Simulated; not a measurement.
# Geometry relaxation, with input and output: ZnS (part 1 of 3)

- system: ZnS (8 atoms in the cell)
- method: DFT PBE, scalar-relativistic, plane waves, PAW, no spin polarisation

It belongs to a series of runs on one base structure; here: zigzag ribbon, 4 formula units a period. Figures and captions count atoms from 1; the log counts them from 0 in places.

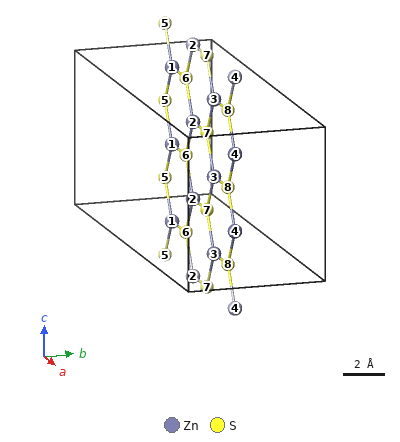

*The input geometry (ball-and-stick view of the 2 repeat of the cell, with the vacuum cut short, seen slightly off an axis; neighbours outside the cell are drawn fainter; atoms are numbered from 1 in the order of the input). An atom can appear more than once, as a periodic image.*

Key numbers

| quantity | value |
| --- | --- |
| outcome | converged |
| electrons treated | 72 |
| free energy | −16886.5964 eV |
| Fermi energy | −2.348 eV |
| gap on the k-point mesh | none (metallic) |
| final volume | 744.05 Å³ |
| largest force (length of the vector) at the end | 0.005 eV/Å |
| hardware | 4 threads of Intel Xeon (Sapphire Rapids), 32 GiB of memory available, shared host |
| wall time | 63 s (CPU time 3.7 min) |
| peak memory | 1.2 GiB |

The program warns: the exchange-correlation potential is rough where the density is thin.

Input file
```yaml
crystal:
  lattice:
    - [20.2, 0.0, 0.0]
    - [0.0, 9.3, 0.0]
    - [0.0, 0.0, 3.8860864419]
  atoms:
    - { symbol: Zn, position: [0.2778581135, 0.5, 0.0] }
    - { symbol: Zn, position: [0.4444645284, 0.5, 0.5] }
    - { symbol: Zn, position: [0.6110709432, 0.5, 0.0] }
    - { symbol: Zn, position: [0.7776773581, 0.5, 0.5] }
    - { symbol: S, position: [0.2223226419, 0.5, 0.5] }
    - { symbol: S, position: [0.3889290568, 0.5, 0.0] }
    - { symbol: S, position: [0.5555354716, 0.5, 0.5] }
    - { symbol: S, position: [0.7221418865, 0.5, 0.0] }
basis:
  ecutwfc: 420
kpoints:
  mp_grid: { grid: [1, 1, 14] }
hamiltonian:
  xc: pbe
scf:
  occupations: { method: gaussian, width: 0.05 }
output:
  forces: true
  stress: true
  eigenvalues: true
  populations: true
  write_density: true
  write_potential: true
  elf: true
  volumetric_format: npy
relax:
  adjacent_minimum: "off"
  f_tol: 0.02
  max_steps: 45
  cell: { fix: [a, b, alpha, beta, gamma], stress_tol: 0.03 }
```

Launched with:
```bash
dft run input.yaml --threads 4 --pin off --max-ram 11264MiB --backend cpu --events-out ev --progress --plain --runs-dir out
```

The program's output
```
Engine: dft, x86_64-unknown-linux-gnu
Pseudopotentials: kind: paw
Pseudopotential: Zn, paw, valence charge 12, recommended cutoff 420 eV (normal), Zn.paw
Pseudopotential: S, paw, valence charge 6, recommended cutoff 420 eV (normal), S.paw
Functional definition: PBE
  parameter kappa = 0.804
  parameter beta = 0.06672455060314922
  exchange = pbe_x(kappa = kappa, mu = beta*pi^2/3)
  correlation = pbe_c(beta = beta)
Crystal: 8 atoms, lattice volume = 730.040 Å³
Basis set: ecut = 420 eV, 14309 PW (Γ), exchange–correlation on 288×128×54 points (8 copies of the dense FFT grid, shifted against one another)
Bands: 44, of which v1, the nominal top of the filled ones, is band 36 counted from 1 (35 counted from 0)
Symmetry: 4 space group operations
Space group: Pmm2 (ITA 25), of the structure as read, at distance tolerance 9.0e-5 Å
k-points: 8 of 14
Non-local potential: Zn, projectors of the file, l = 0: 2, l = 1: 2, l = 2: 3, l = 3: 1
Non-local potential: S, projectors of the file, l = 0: 2, l = 1: 2, l = 2: 2
PAW form: soft (Blöchl's): semilocal exchange-correlation on the pseudo side does not see the compensation charge
PAW one-centre angular grid: Zn, 590 points (default); XC on 64 Gauss nodes
PAW one-centre angular grid: S, 110 points (default); XC on 64 Gauss nodes
Initial density: superposition of atomic densities (neutral atoms: chi_scale 0, normalization atom), corrected by the library's trained network
Initial wavefunctions: pseudopotential atomic-orbital guess
Functional: x = pbe(κ = 0.804, μ = 0.2195149727645171), c = pbe(β = 0.06672455060314922)
SCF iter   1: F=—  HF=-16887.223672 eV  |F-HF|=—  |Δ(HF+E_count)|=         —  Δρ=6.39e-3  dr2=4.15e0  ethr=1.77e-3  ⟨swp⟩=7.8  Hψ=1726  notcnv=0  defer=8
preconditioner: auto → Resta (q_TF=auto, 1.854 Å⁻¹)  ε∞=2.5  [insulator: Δε(μ)=1.293 eV  Ē_g=9.639 eV  σ=0.050 eV  W_gap=1.00  n_scr=72 (ndim 8)  ℏωp=11.7 eV  f_vac=0.679  D(μ)=0.00/eV (n_scr^D=0)  ε∞_Penn≈2.5  vacuum switching on, ρ_ref=6.7e-3 e/Å³]
SCF iter   2: F=—  HF=-16891.828729 eV  |F-HF|=—  |Δ(HF+E_count)|=    4.61e0  Δρ=3.14e-2  dr2=9.81e1  ethr=1.77e-3  ⟨swp⟩=4.4  Hψ=742  notcnv=0  defer=26  recentre
preconditioner: auto → LDOS  [metal: Δε(μ)=0.034 eV  Ē_g=9.109 eV  σ=0.050 eV  W_gap=0.36  n_scr=72 (ndim 8)  ℏωp=11.7 eV  f_vac=0.678  D(μ)=10.51/eV (n_scr^D=38)  β→1.0]
SCF iter   3: F=—  HF=-16886.862711 eV  |F-HF|=—  |Δ(HF+E_count)|=    4.97e0  Δρ=5.28e-3  dr2=3.11e0  ethr=1.77e-3  ⟨swp⟩=3.6  Hψ=643  notcnv=0  defer=15
SCF iter   4: F=—  HF=-16886.484827 eV  |F-HF|=—  |Δ(HF+E_count)|=   3.78e-1  Δρ=2.43e-3  dr2=5.10e-2  ethr=1.77e-3  ⟨swp⟩=2.9  Hψ=476  notcnv=0  defer=18
SCF iter   5: F=—  HF=-16886.489017 eV  |F-HF|=—  |Δ(HF+E_count)|=   4.19e-3  Δρ=3.64e-3  dr2=6.72e-1  ethr=7.08e-5  ⟨swp⟩=2.4  Hψ=712  notcnv=0  defer=17
SCF iter   6: F=—  HF=-16886.672319 eV  |F-HF|=—  |Δ(HF+E_count)|=   1.83e-1  Δρ=6.71e-3  dr2=2.37e0  ethr=7.08e-5  ⟨swp⟩=3.5  Hψ=711  notcnv=0  defer=17  recentre
SCF iter   7: F=—  HF=-16886.474349 eV  |F-HF|=—  |Δ(HF+E_count)|=   1.98e-1  Δρ=7.40e-4  dr2=1.08e-2  ethr=7.08e-5  ⟨swp⟩=3.0  Hψ=759  notcnv=0  defer=20
SCF iter   8: F=—  HF=-16886.474219 eV  |F-HF|=—  |Δ(HF+E_count)|=   1.30e-4  Δρ=7.26e-4  dr2=2.56e-2  ethr=1.50e-5  ⟨swp⟩=2.2  Hψ=607  notcnv=0  defer=20
SCF iter   9: F=—  HF=-16886.473980 eV  |F-HF|=—  |Δ(HF+E_count)|=   2.39e-4  Δρ=5.30e-4  dr2=1.13e-2  ethr=1.50e-5  ⟨swp⟩=1.0  Hψ=332  notcnv=0  defer=20
SCF iter  10: F=—  HF=-16886.473786 eV  |F-HF|=—  |Δ(HF+E_count)|=   1.94e-4  Δρ=1.81e-4  dr2=1.49e-3  ethr=1.50e-5  ⟨swp⟩=1.0  Hψ=332  notcnv=0  defer=20
SCF iter  11: F=—  HF=-16886.473842 eV  |F-HF|=—  |Δ(HF+E_count)|=   5.66e-5  Δρ=2.79e-4  dr2=4.52e-3  ethr=2.07e-6  ⟨swp⟩=1.0  Hψ=332  notcnv=0  defer=20  recentre
SCF iter  12: F=—  HF=-16886.473759 eV  |F-HF|=—  |Δ(HF+E_count)|=   8.35e-5  Δρ=4.59e-5  dr2=4.34e-5  ethr=2.07e-6  ⟨swp⟩=1.0  Hψ=332  notcnv=0  defer=20
SCF iter  13: F=—  HF=-16886.474082 eV  |F-HF|=—  |Δ(HF+E_count)|=   3.24e-4  Δρ=5.95e-5  dr2=1.67e-4  ethr=6.03e-8  ⟨swp⟩=2.0  Hψ=484  notcnv=0  defer=20
SCF iter  14: F=—  HF=-16886.474077 eV  |F-HF|=—  |Δ(HF+E_count)|=   5.54e-6  Δρ=2.01e-5  dr2=1.21e-5  ethr=6.03e-8  ⟨swp⟩=1.0  Hψ=332  notcnv=0  defer=20
SCF iter  15: F=—  HF=-16886.474076 eV  |F-HF|=—  |Δ(HF+E_count)|=   6.58e-7  Δρ=8.78e-6  dr2=1.21e-6  ethr=1.69e-8  ⟨swp⟩=1.4  Hψ=335  notcnv=0  defer=20
SCF iter  16: F=—  HF=-16886.474076 eV  |F-HF|=—  |Δ(HF+E_count)|=   2.34e-8  Δρ=6.33e-6  dr2=3.66e-7  ethr=1.68e-9  ⟨swp⟩=2.0  Hψ=582  notcnv=0  defer=20
SCF iter  17: F=—  HF=-16886.474076 eV  |F-HF|=—  |Δ(HF+E_count)|=   2.11e-8  Δρ=2.91e-6  dr2=1.03e-7  ethr=5.09e-10  ⟨swp⟩=2.0  Hψ=566  notcnv=0  defer=20
SCF iter  18: F=-16886.474076 eV  HF=-16886.474076 eV  |F-HF|=1.72e-8  |Δ(HF+E_count)|=   2.66e-8  Δρ=1.74e-6  dr2=3.57e-8  ethr=1.39e-10  ⟨swp⟩=19.4  Hψ=2882  notcnv=0
SCF 1 converged in 18 iterations: F = -16886.474076 eV  dr2 = 3.57e-8
  greatest PAW one-centre occupation: 0.987 electrons in one spin orbital (limit 2), on the Zn atom at site 3 (counted from 0), in its partial waves of l = 2
relax step   1: F+E_penalty+E_count = -16886.47407634 eV  Δ(F+E_penalty+E_count) = +0.000e0 eV  max|allowed force component| = 8.520e-1 eV/Å  Δτ_max = 0.0000 Å  P = +0.061 GPa  Ω = 730.040 Å³  fix = [a, b, alpha, beta, gamma]  reactions: a +0.346, b +0.024 GPa  (18 SCF iters, dr2 threshold 1.00e-7 eV, accepted)
Crystal: 8 atoms, lattice volume = 734.658 Å³
Basis set: ecut = 420 eV, 14393 PW (Γ), exchange–correlation on 288×128×54 points (8 copies of the dense FFT grid, shifted against one another)
Initial density: handed on by an earlier stage of this run
Initial wavefunctions: those handed on with the density
iter 1 solved again at ethr=6.24e-4 eV; its pass at ethr=3.10e-3 eV (dr2=4.49e-1 eV) is discarded
SCF iter   1: F=—  HF=-16886.544369 eV  |F-HF|=—  |Δ(HF+E_count)|=         —  Δρ=2.99e-3  dr2=4.42e-1  ethr=6.24e-4  ⟨swp⟩=1.4  Hψ=1345  notcnv=0
preconditioner: auto → LDOS  [metal: Δε(μ)=0.024 eV  Ē_g=9.370 eV  σ=0.050 eV  W_gap=0.26  n_scr=80 (ndim 8)  ℏωp=11.6 eV  f_vac=0.680  D(μ)=7.92/eV (n_scr^D=28)  β→1.0]
SCF iter   2: F=—  HF=-16886.535899 eV  |F-HF|=—  |Δ(HF+E_count)|=   8.47e-3  Δρ=1.11e-3  dr2=7.92e-3  ethr=6.14e-4  ⟨swp⟩=1.8  Hψ=365  notcnv=0
SCF iter   3: F=—  HF=-16886.534640 eV  |F-HF|=—  |Δ(HF+E_count)|=   1.26e-3  Δρ=6.17e-4  dr2=6.42e-3  ethr=1.10e-5  ⟨swp⟩=2.0  Hψ=682  notcnv=0
SCF iter   4: F=—  HF=-16886.534224 eV  |F-HF|=—  |Δ(HF+E_count)|=   4.16e-4  Δρ=3.00e-4  dr2=5.71e-4  ethr=8.91e-6  ⟨swp⟩=2.0  Hψ=533  notcnv=0
SCF iter   5: F=—  HF=-16886.534282 eV  |F-HF|=—  |Δ(HF+E_count)|=   5.86e-5  Δρ=7.57e-5  dr2=8.84e-5  ethr=7.93e-7  ⟨swp⟩=2.0  Hψ=503  notcnv=0
SCF iter   6: F=—  HF=-16886.534290 eV  |F-HF|=—  |Δ(HF+E_count)|=   7.47e-6  Δρ=5.64e-5  dr2=6.07e-5  ethr=1.23e-7  ⟨swp⟩=1.2  Hψ=337  notcnv=0
SCF iter   7: F=—  HF=-16886.534284 eV  |F-HF|=—  |Δ(HF+E_count)|=   6.29e-6  Δρ=4.37e-5  dr2=3.70e-5  ethr=8.43e-8  ⟨swp⟩=2.2  Hψ=590  notcnv=0
SCF iter   8: F=—  HF=-16886.534278 eV  |F-HF|=—  |Δ(HF+E_count)|=   5.91e-6  Δρ=3.26e-5  dr2=2.94e-5  ethr=5.14e-8  ⟨swp⟩=2.5  Hψ=583  notcnv=0
SCF iter   9: F=—  HF=-16886.534275 eV  |F-HF|=—  |Δ(HF+E_count)|=   2.14e-6  Δρ=1.83e-5  dr2=5.13e-6  ethr=4.08e-8  ⟨swp⟩=2.0  Hψ=451  notcnv=0
SCF iter  10: F=—  HF=-16886.534275 eV  |F-HF|=—  |Δ(HF+E_count)|=   8.02e-7  Δρ=9.74e-6  dr2=2.10e-6  ethr=7.13e-9  ⟨swp⟩=2.0  Hψ=537  notcnv=0
SCF iter  11: F=-16886.534274 eV  HF=-16886.534275 eV  |F-HF|=4.73e-7  |Δ(HF+E_count)|=   1.67e-7  Δρ=6.74e-6  dr2=5.98e-7  ethr=1.11e-9  ⟨swp⟩=13.0  Hψ=2990  notcnv=0
SCF 2 converged in 11 iterations: F = -16886.534274 eV  dr2 = 5.98e-7
relax step   2: F+E_penalty+E_count = -16886.53427437 eV  Δ(F+E_penalty+E_count) = -6.020e-2 eV  max|allowed force component| = 6.015e-1 eV/Å  Δτ_max = 0.0430 Å  P = +0.026 GPa  Ω = 734.658 Å³  energy of the carried Pulay correction = -3.615e-4 eV  fix = [a, b, alpha, beta, gamma]  reactions: a +0.219, b +0.025 GPa  (11 SCF iters, dr2 threshold 8.00e-7 eV, accepted)
Crystal: 8 atoms, lattice volume = 741.640 Å³
Basis set: ecut = 420 eV, 14549 PW (Γ), exchange–correlation on 288×128×54 points (8 copies of the dense FFT grid, shifted against one another)
iter 1 solved again at ethr=1.08e-3 eV; its pass at ethr=3.10e-3 eV (dr2=7.75e-1 eV) is discarded
SCF iter   1: F=—  HF=-16886.624583 eV  |F-HF|=—  |Δ(HF+E_count)|=         —  Δρ=4.06e-3  dr2=7.70e-1  ethr=1.08e-3  ⟨swp⟩=1.4  Hψ=1647  notcnv=0
preconditioner: auto → LDOS  [insulator: Δε(μ)=0.093 eV  Ē_g=9.368 eV  σ=0.050 eV  W_gap=0.81  n_scr=84 (ndim 8)  ℏωp=11.6 eV  f_vac=0.681  D(μ)=1.89/eV (n_scr^D=6)  ε∞_Penn≈2.5  β→1.0]
SCF iter   2: F=—  HF=-16886.614358 eV  |F-HF|=—  |Δ(HF+E_count)|=   1.02e-2  Δρ=4.20e-3  dr2=5.08e-1  ethr=1.07e-3  ⟨swp⟩=2.0  Hψ=386  notcnv=0
SCF iter   3: F=—  HF=-16886.592895 eV  |F-HF|=—  |Δ(HF+E_count)|=   2.15e-2  Δρ=6.22e-4  dr2=4.04e-3  ethr=7.06e-4  ⟨swp⟩=1.2  Hψ=424  notcnv=0  defer=6
SCF iter   4: F=—  HF=-16886.592546 eV  |F-HF|=—  |Δ(HF+E_count)|=   3.49e-4  Δρ=5.26e-4  dr2=1.49e-3  ethr=5.62e-6  ⟨swp⟩=2.0  Hψ=600  notcnv=0  defer=11
SCF iter   5: F=—  HF=-16886.591940 eV  |F-HF|=—  |Δ(HF+E_count)|=   6.05e-4  Δρ=1.10e-4  dr2=4.20e-4  ethr=2.07e-6  ⟨swp⟩=2.0  Hψ=543  notcnv=0  defer=11
SCF iter   6: F=—  HF=-16886.591927 eV  |F-HF|=—  |Δ(HF+E_count)|=   1.36e-5  Δρ=9.12e-5  dr2=2.69e-4  ethr=5.84e-7  ⟨swp⟩=2.0  Hψ=531  notcnv=0  defer=13
SCF iter   7: F=—  HF=-16886.591895 eV  |F-HF|=—  |Δ(HF+E_count)|=   3.23e-5  Δρ=5.82e-5  dr2=9.18e-5  ethr=3.74e-7  ⟨swp⟩=1.0  Hψ=335  notcnv=0  defer=13
SCF iter   8: F=—  HF=-16886.591883 eV  |F-HF|=—  |Δ(HF+E_count)|=   1.21e-5  Δρ=4.72e-5  dr2=3.32e-5  ethr=1.27e-7  ⟨swp⟩=2.0  Hψ=582  notcnv=0  defer=13
SCF iter   9: F=—  HF=-16886.591876 eV  |F-HF|=—  |Δ(HF+E_count)|=   6.24e-6  Δρ=1.71e-5  dr2=1.09e-5  ethr=4.61e-8  ⟨swp⟩=2.0  Hψ=584  notcnv=0  defer=13
SCF iter  10: F=—  HF=-16886.591877 eV  |F-HF|=—  |Δ(HF+E_count)|=   5.18e-7  Δρ=1.08e-5  dr2=1.64e-6  ethr=1.51e-8  ⟨swp⟩=2.2  Hψ=466  notcnv=0  defer=13
iter 11 did not close the SCF: its close was put off until two iterations running show no level that it waits for move by more than its bar (scf_convergence_deferred on its scf_iter line)
SCF iter  11: F=-16886.591876 eV  HF=-16886.591877 eV  |F-HF|=3.03e-7  |Δ(HF+E_count)|=   7.57e-8  Δρ=5.50e-6  dr2=4.59e-7  ethr=1.11e-9  ⟨swp⟩=15.4  Hψ=3028  notcnv=0
iter 12 did not close the SCF: its close was put off until two iterations running show no level that it waits for move by more than its bar (scf_convergence_deferred on its scf_iter line)
SCF iter  12: F=-16886.591877 eV  HF=-16886.591877 eV  |F-HF|=1.84e-7  |Δ(HF+E_count)|=   1.48e-9  Δρ=4.28e-6  dr2=2.59e-7  ethr=6.38e-10  ⟨swp⟩=7.9  Hψ=2768  notcnv=0
SCF iter  13: F=-16886.591877 eV  HF=-16886.591877 eV  |F-HF|=5.57e-8  |Δ(HF+E_count)|=   1.71e-8  Δρ=2.47e-6  dr2=8.49e-8  ethr=3.60e-10  ⟨swp⟩=7.9  Hψ=2696  notcnv=0
SCF 3 converged in 13 iterations: F = -16886.591877 eV  dr2 = 8.49e-8
relax step   3: F+E_penalty+E_count = -16886.59187664 eV  Δ(F+E_penalty+E_count) = -5.760e-2 eV  max|allowed force component| = 1.712e-1 eV/Å  Δτ_max = 0.0742 Å  P = +0.011 GPa  Ω = 741.640 Å³  energy of the carried Pulay correction = -9.038e-4 eV  fix = [a, b, alpha, beta, gamma]  reactions: a -0.009, b +0.027 GPa  (13 SCF iters, dr2 threshold 8.00e-7 eV, accepted)
Crystal: 8 atoms, lattice volume = 743.821 Å³
Basis set: ecut = 420 eV, 14597 PW (Γ), exchange–correlation on 288×128×54 points (8 copies of the dense FFT grid, shifted against one another)
iter 1 solved again at ethr=8.48e-6 eV; its pass at ethr=3.10e-3 eV (dr2=6.10e-3 eV) is discarded
```
